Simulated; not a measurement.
**Geometry relaxation of In3GaN2 (part 3 of 3)**

In3GaN2 (12 atoms in the cell); DFT PBE, scalar-relativistic, plane waves, PAW; cutoff 420 eV, 4×4×2 k-mesh, Gaussian smearing of 0.1 eV. The structure was made by a generator, so it may or may not be a known phase. The run did not end well.

Geometry of the input (Å; fractional positions):
```
5.4013  0.0000  0.0000
-1.0523  5.9713  0.0000
-0.1234  -0.0283  9.2508
In 0.0267  0.7239  0.9885
In 0.4760  0.3852  0.4975
In 0.5165  0.0098  0.1751
In 0.0258  0.8780  0.6521
In 0.4826  0.5041  0.1573
In 0.9735  0.3595  0.6933
Ga 0.9870  0.1927  0.0017
Ga 0.5303  0.9039  0.4958
N  0.0462  0.4512  0.3493
N  0.4925  0.4156  0.8052
N  0.9457  0.5939  0.3229
N  0.4972  0.5822  0.8612
```

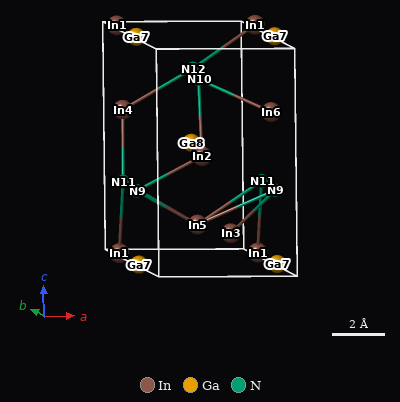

The geometry at step 6 of the log (ball-and-stick view of the cell of the calculation, seen slightly off an axis; atoms are numbered from 1 in the order of the input).

### Output, continued
```
  k-point 1: bands = ["-16.8037", "-16.6583", "-7.8756", "-7.8504", "-7.8446", "-7.8297", "-7.8260", "-7.8110", "-7.7930", "-7.7865", "-7.7791", "-7.7671", "-7.7640", "-7.6520", "-7.6246", "-7.6057", "-7.5877", "-7.5708", "-7.5585", "-7.5365", "-7.5299", "-7.5155", "-7.5021", "-7.4878", "-7.4618", "-7.4559", "-7.4469", "-7.4232", "-7.4040", "-7.3963", "-7.3834", "-7.3706", "-7.3528", "-7.3454", "-7.3343", "-7.3086", "-7.2939", "-7.2835", "-7.2731", "-7.2569", "-7.2416", "-7.1405", "-2.7744", "-2.7598", "-1.5385", "-1.4410", "-0.6200", "-0.5931", "-0.4123", "-0.2934", "1.2198", "1.2918", "2.5930", "2.6429", "3.5252", "3.6679", "4.0735", "4.6076", "5.2790", "5.8289", "6.0931", "6.3543", "6.6254", "7.2798", "7.6116", "7.8756", "8.1618", "8.3994", "8.7209", "8.8916", "9.0941", "9.9981", "10.3150", "10.5561", "10.8041"]
  k-point 2: bands = ["-16.8036", "-16.6582", "-7.8573", "-7.8466", "-7.8421", "-7.8211", "-7.8100", "-7.8058", "-7.7876", "-7.7827", "-7.7719", "-7.7624", "-7.7166", "-7.6488", "-7.6160", "-7.5968", "-7.5705", "-7.5628", "-7.5475", "-7.5445", "-7.5284", "-7.5110", "-7.5001", "-7.4918", "-7.4801", "-7.4535", "-7.4422", "-7.4255", "-7.4112", "-7.4060", "-7.3871", "-7.3719", "-7.3625", "-7.3517", "-7.3325", "-7.3232", "-7.3080", "-7.2960", "-7.2816", "-7.2635", "-7.2477", "-7.2039", "-2.8670", "-2.7740", "-1.3116", "-1.2176", "-0.6641", "-0.5813", "-0.5602", "0.2790", "0.8918", "1.0839", "1.7804", "2.1250", "2.6355", "3.5900", "4.3267", "5.1601", "6.1135", "6.3327", "6.4698", "6.6953", "6.9128", "7.2450", "7.5512", "7.8551", "8.2629", "8.7365", "8.9364", "9.0993", "9.4279", "9.6187", "10.1632", "10.5181", "10.6293"]
  k-point 19: bands = ["-16.8030", "-16.6574", "-7.8489", "-7.8449", "-7.8263", "-7.8152", "-7.8054", "-7.8012", "-7.7943", "-7.7840", "-7.7746", "-7.7643", "-7.6467", "-7.6083", "-7.6049", "-7.5841", "-7.5659", "-7.5569", "-7.5481", "-7.5319", "-7.5189", "-7.5151", "-7.4909", "-7.4779", "-7.4704", "-7.4609", "-7.4414", "-7.4246", "-7.4088", "-7.3991", "-7.3938", "-7.3748", "-7.3679", "-7.3592", "-7.3512", "-7.3394", "-7.3233", "-7.3162", "-7.3034", "-7.2861", "-7.2697", "-7.2570", "-2.8525", "-2.7923", "-1.1315", "-1.0668", "-0.6788", "-0.6097", "0.0394", "0.2551", "0.8503", "1.0763", "1.5057", "1.8639", "2.5215", "2.6801", "3.0541", "3.2680", "6.0578", "6.2434", "6.7114", "7.4781", "7.9789", "8.2573", "8.3755", "8.6783", "8.9437", "9.1405", "9.4487", "9.5293", "9.6168", "9.7824", "10.4382", "10.7849", "11.4751"]
End of that report.
Error: SIGTERM received: cancelled by the caller after 2 completed SCF iterations
```

### Trajectory as extended XYZ (Å, eV, eV/Å), 11 frames, from step=1 to step=11
```
12
Lattice="5.4013 0.0000 0.0000 -1.0522 5.9713 0.0000 -0.1234 -0.0283 9.2508" Properties=species:S:1:pos:R:3:forces:R:3 step=1 energy=-42685.57014 pressure_GPa=-0.04
In   -0.7393    4.2949    9.1446    0.0138   0.0415   0.0673
In    2.1042    2.2862    4.6022   -0.0066  -0.0614  -0.0041
In    2.7580    0.0537    1.6196    0.0433   0.0148   0.0312
In   -0.8650    5.2244    6.0324    0.0376  -0.0398  -0.1062
In    2.0567    3.0057    1.4555   -0.0400   0.0347   0.0092
In    4.7945    2.1271    6.4139   -0.0901  -0.1102   0.0000
Ga    5.1282    1.1506    0.0157   -0.0147   0.0199   0.0952
Ga    1.8521    5.3834    4.5865    0.0280  -0.0130   0.0017
N    -0.2685    2.6844    3.2316    0.0861  -0.2734  -0.0060
N     2.1235    2.4589    7.4484    0.0204  -0.0605  -0.0410
N     4.4432    3.5370    2.9874   -0.1034   0.2983  -0.0663
N     1.9669    3.4518    7.9671    0.0255   0.1492   0.0190
12
Lattice="5.3771 -0.0013 0.0181 -1.0490 5.9724 0.0006 -0.0919 -0.0219 9.2117" Properties=species:S:1:pos:R:3:forces:R:3 step=2 energy=-42685.63367 pressure_GPa=-0.46
In   -0.6867    4.3564    9.1409    0.0018   0.0384   0.0086
In    2.0695    2.1946    4.5778    0.0074  -0.0772  -0.0104
In    2.7690    0.1009    1.6567    0.0231   0.0508   0.0133
In   -0.8089    5.1347    5.9698    0.0469  -0.0394  -0.0925
In    2.0494    3.0631    1.4760   -0.0321  -0.0099   0.0123
In    4.7400    2.0168    6.4159   -0.0260  -0.0879  -0.0047
Ga    5.1175    1.1976    0.0992   -0.0039   0.0523   0.0419
Ga    1.8948    5.3073    4.5702    0.0196  -0.0003   0.0187
N    -0.3291    2.6297    3.1600   -0.5813   0.9760  -0.1868
N     2.1157    2.5423    7.4305   -0.0393   0.3187   0.1306
N     4.4806    3.5922    2.9650    0.5785  -0.9568   0.2414
N     2.0051    3.5591    7.9198    0.0053  -0.2646  -0.1725
12
Lattice="5.3531 -0.0285 0.0244 -1.0744 5.9720 -0.0047 -0.0803 -0.0275 9.1327" Properties=species:S:1:pos:R:3:forces:R:3 step=3 energy=-42685.70722 pressure_GPa=-0.33
In   -0.6987    4.4597    9.0780   -0.0161   0.0421   0.0069
In    2.0358    2.0292    4.5250   -0.0206  -0.0750   0.0196
In    2.7749    0.1768    1.6811    0.0008   0.0047  -0.0286
In   -0.7436    4.9778    5.8235    0.0412   0.0001  -0.0391
In    2.0048    3.1317    1.4882    0.0031   0.0017  -0.0073
In    4.6690    1.8023    6.3627    0.0114  -0.0627   0.0280
Ga    5.0901    1.2809    0.1833   -0.0004   0.0567  -0.0329
Ga    1.9398    5.1781    4.5163    0.0064  -0.0180   0.0295
N    -0.3908    2.6005    3.1478   -0.4603   1.0094  -0.2176
N     2.0599    2.6166    7.3491   -0.0476   0.4218   0.1919
N     4.4895    3.5886    2.9682    0.4571  -0.9827   0.2398
N     1.9596    3.6537    7.7911    0.0248  -0.3978  -0.1903
12
Lattice="5.3785 -0.0847 0.0146 -1.1415 5.9656 -0.0044 -0.0973 -0.0287 9.0559" Properties=species:S:1:pos:R:3:forces:R:3 step=4 energy=-42685.74137 pressure_GPa=0.51
In   -0.7927    4.5942    9.0293   -0.0123   0.0188  -0.0305
In    1.9906    1.8255    4.5023   -0.0287  -0.0117   0.0137
In    2.7981    0.2161    1.6642   -0.0040   0.0262  -0.0188
In   -0.7167    4.8372    5.6827   -0.0094   0.0391   0.1291
In    1.9628    3.1738    1.4754    0.0270  -0.0554   0.0372
In    4.6267    1.5571    6.3084    0.0336  -0.0057   0.0381
Ga    5.0856    1.3643    0.2103   -0.0476   0.0449  -0.0639
Ga    1.9582    5.0174    4.4709    0.0146  -0.0248  -0.0306
N    -0.3963    2.6464    3.1121    0.6756  -1.4738   0.1045
N     2.0050    2.6612    7.2876   -0.0110  -0.1879  -0.0386
N     4.4223    3.5130    2.9709   -0.6523   1.4542  -0.1412
N     1.8943    3.7070    7.6827    0.0143   0.1762   0.0010
12
Lattice="5.3983 -0.1498 -0.0007 -1.2173 5.9545 0.0265 -0.1237 0.0162 9.0086" Properties=species:S:1:pos:R:3:forces:R:3 step=5 energy=-42685.81222 pressure_GPa=0.09
In   -0.9098    4.8112    9.0266   -0.0163  -0.0167   0.0062
In    1.9254    1.6733    4.4848    0.0399  -0.0397  -0.0060
In    2.8235    0.2023    1.6725   -0.0276  -0.0372   0.0018
In   -0.7338    4.7895    5.6877   -0.0056   0.0293   0.1027
In    1.9227    3.1415    1.4933    0.0794  -0.0083  -0.0033
In    4.5998    1.4163    6.2609   -0.0191  -0.0171  -0.0076
Ga    4.9843    1.4737    0.2068   -0.0130   0.0692  -0.0683
Ga    1.9582    4.8371    4.4621   -0.0508   0.0670  -0.0635
N    -0.4466    2.6398    3.0354    0.0020  -0.2671  -0.0314
N     1.9361    2.6834    7.2672   -0.0367   0.1018   0.0847
N     4.4548    3.5026    3.0203   -0.0244   0.2442   0.0409
N     1.8293    3.7547    7.5886    0.0721  -0.1253  -0.0561
12
Lattice="5.4239 -0.2057 -0.0233 -1.2841 5.9314 0.0960 -0.1627 0.1184 8.9959" Properties=species:S:1:pos:R:3:forces:R:3 step=6 energy=-42685.73745 pressure_GPa=-1.20 accepted=F
In   -1.0337    5.0503    9.1099   -0.0271  -0.0090   0.0228
In    1.8803    1.5996    4.4749    0.0523  -0.0229  -0.0377
In    2.8437    0.1604    1.6547   -0.0388  -0.0076   0.0398
In   -0.8002    4.8174    5.8099    0.0461  -0.0712  -0.0407
In    1.9414    3.0918    1.5155    0.0184  -0.0258   0.0566
In    4.5551    1.3618    6.2237   -0.0231  -0.0071  -0.0432
Ga    4.8882    1.5846    0.1641    0.0200   0.0973   0.0209
Ga    1.9071    4.7412    4.4724   -0.0638   0.0777  -0.0560
N    -0.5337    2.6255    2.9617   -1.2747   3.9711   0.8345
N     1.8844    2.7070    7.3265   -0.0604   0.5322   0.1242
N     4.5126    3.5217    3.1272    1.3060  -3.9609  -0.7755
N     1.8177    3.8037    7.5709    0.0449  -0.5739  -0.1458
12
Lattice="5.4242 -0.1795 -0.0146 -1.2551 5.9308 0.0718 -0.1480 0.0830 9.0075" Properties=species:S:1:pos:R:3:forces:R:3 step=7 energy=-42685.84903 pressure_GPa=0.15
In   -0.9797    4.9174    9.0669   -0.0154   0.0091   0.0276
In    1.9271    1.6550    4.4908   -0.0006  -0.0030   0.0083
In    2.8248    0.1786    1.6539    0.0076  -0.0415  -0.0236
In   -0.7816    4.8145    5.7688    0.0153   0.0036   0.0255
In    1.9473    3.1003    1.5136    0.0221   0.0262  -0.0090
In    4.5800    1.4025    6.2520    0.0075  -0.0124  -0.0283
Ga    4.9545    1.5218    0.1752   -0.0169   0.0455   0.0004
Ga    1.9164    4.8267    4.4576   -0.0157   0.0112  -0.0063
N    -0.4758    2.6456    3.0659    0.0564  -0.3506  -0.0476
N     1.9076    2.6877    7.3020   -0.0185  -0.0611   0.0143
N     4.4774    3.4884    3.0468   -0.0708   0.3331   0.0493
N     1.8286    3.7671    7.5944    0.0291   0.0400  -0.0107
12
Lattice="5.4501 -0.2125 -0.0267 -1.2967 5.9090 0.1359 -0.1691 0.1795 9.0109" Properties=species:S:1:pos:R:3:forces:R:3 step=8 energy=-42685.87773 pressure_GPa=0.04
In   -1.0597    5.0613    9.1448   -0.0144   0.0422   0.0024
In    1.9154    1.6556    4.5098    0.0234   0.0100  -0.0250
In    2.8385    0.1486    1.6308   -0.0212   0.0979   0.0191
In   -0.8099    4.8420    5.8379    0.0005  -0.0069   0.0009
In    1.9523    3.0902    1.5457    0.0152  -0.0857   0.0030
In    4.5780    1.3986    6.2436    0.0015  -0.0375   0.0129
Ga    4.9249    1.5740    0.1767   -0.0060   0.0302  -0.0092
Ga    1.8871    4.8206    4.4857    0.0060  -0.0070   0.0060
N    -0.5244    2.6540    3.1003   -0.0394  -0.0283  -0.0414
N     1.8773    2.7176    7.3511   -0.0071   0.0131   0.0202
N     4.5008    3.4860    3.0885    0.0336   0.0132   0.0345
N     1.8256    3.8076    7.6054    0.0079  -0.0414  -0.0232
12
Lattice="5.4768 -0.2540 -0.0441 -1.3478 5.8836 0.2278 -0.1993 0.3178 9.0158" Properties=species:S:1:pos:R:3:forces:R:3 step=9 energy=-42685.90741 pressure_GPa=-0.07
In   -1.1727    5.2966    9.2436   -0.0111   0.0452  -0.0161
In    1.9165    1.6605    4.5290    0.0339   0.0126  -0.0035
In    2.8267    0.1753    1.6290   -0.0124  -0.0225   0.0142
In   -0.8400    4.8636    5.9191    0.0056  -0.0385  -0.0129
In    1.9492    3.0737    1.5940   -0.0256   0.0498  -0.0166
In    4.5729    1.3633    6.2509   -0.0094  -0.0199   0.0582
Ga    4.8704    1.6640    0.1847    0.0177   0.0187  -0.0340
Ga    1.8605    4.8073    4.5280   -0.0035  -0.0149   0.0266
N    -0.5797    2.6722    3.1406   -0.1376   0.4306  -0.0028
N     1.8374    2.7605    7.4138    0.0252   0.0792   0.0248
N     4.5283    3.4867    3.1439    0.1371  -0.4241  -0.0136
N     1.8090    3.8606    7.6202   -0.0197  -0.1163  -0.0242
12
Lattice="5.5052 -0.3036 -0.0688 -1.4082 5.8560 0.3498 -0.2421 0.5006 9.0370" Properties=species:S:1:pos:R:3:forces:R:3 step=10 energy=-42685.92541 pressure_GPa=-0.06
In   -1.3231    5.6211    9.3703   -0.0030   0.0127  -0.0277
In    1.9374    1.6768    4.5704    0.0168   0.0093   0.0227
In    2.8004    0.2146    1.6367   -0.0174  -0.0012  -0.0267
In   -0.8785    4.8687    6.0316   -0.0284  -0.0754   0.0060
In    1.9248    3.1063    1.6445   -0.0379   0.0511  -0.0445
In    4.5680    1.3090    6.2996   -0.0056   0.0424   0.0351
Ga    4.7971    1.7900    0.1904    0.0566   0.0164  -0.0463
Ga    1.8196    4.7964    4.6072    0.0186   0.0121   0.0794
N    -0.6347    2.7208    3.1881   -0.1413   0.5920   0.0560
N     1.8065    2.8053    7.5096    0.0737  -0.0915  -0.0219
N     4.5382    3.4955    3.2066    0.1360  -0.5850  -0.0532
N     1.7744    3.9131    7.6526   -0.0680   0.0166   0.0209
12
Lattice="5.5204 -0.3232 -0.0857 -1.4327 5.8530 0.4259 -0.2712 0.6139 9.0636" Properties=species:S:1:pos:R:3:forces:R:3 step=11 energy=-42685.95003 pressure_GPa=-0.14
In   -1.4240    5.8263    9.4423    0.0151  -0.0154  -0.0216
In    1.9501    1.7256    4.6317   -0.0296  -0.0462   0.0048
In    2.7743    0.3003    1.6116    0.0015  -0.0895   0.0271
In   -0.9295    4.8105    6.1424   -0.0087   0.0992   0.0363
In    1.8967    3.1732    1.6466   -0.0485   0.1258   0.0031
In    4.5910    1.3224    6.3348    0.0036  -0.0668  -0.0282
Ga    4.8119    1.8918    0.1605    0.0203   0.0030  -0.0405
Ga    1.7928    4.8568    4.7184    0.0207   0.0527   0.0117
N    -0.6618    2.7713    3.2264   -0.0106   0.1530   0.0063
N     1.8420    2.7800    7.5731    0.1039  -0.0489  -0.0305
N     4.5178    3.5160    3.2417    0.0262  -0.1308  -0.0009
N     1.7376    3.8883    7.6932   -0.0942  -0.0363   0.0324
```

### Outcome

| quantity | value |
| --- | --- |
| outcome | stopped at the time limit |
| space group (tolerance 0.01 Å) | P1 (1) |
| final cell | a = 5.531 Å, b = 6.041 Å, c = 9.088 Å, α = 81.79°, β = 92.82°, γ = 107.12° |
| wall time | 10 min |
| peak memory | 0.76 GiB |

### Diagnosis

The run was cut off by its time limit, so the output is incomplete.

Hardware used: one thread of Arm Neoverse V1. The host was shared with other jobs. The program was a development build.
